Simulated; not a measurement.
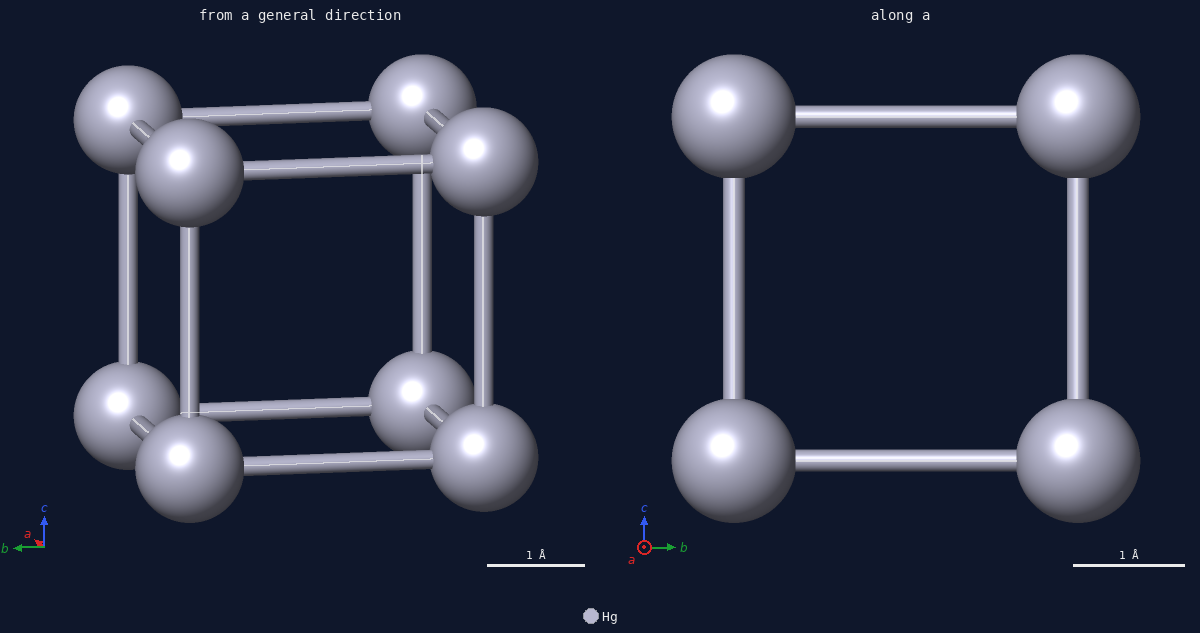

View from a general direction and along the a axis, drawn as a ball-and-stick model. The outline marks the conventional unit cell.

Q: Determine the atoms per cell.

A: 1 (mercury), counting shared atoms by their share.

Q: Determine the space group.

A: Pm-3m (No. 221), with Hg on 1a.

Q: Which textbook structure type do you recognise?

A: Simple cubic (α-Po type).

The cell started as a textbook structure type filled with this element (whether it is the usual form wasn't checked). The structure drawn was relaxed with DFT PBE, scalar-relativistic, plane waves, PAW.

Cost: the PBE cell relaxation behind this took 1.9 s of wall time on one thread (processor not recorded). The program was a development build.
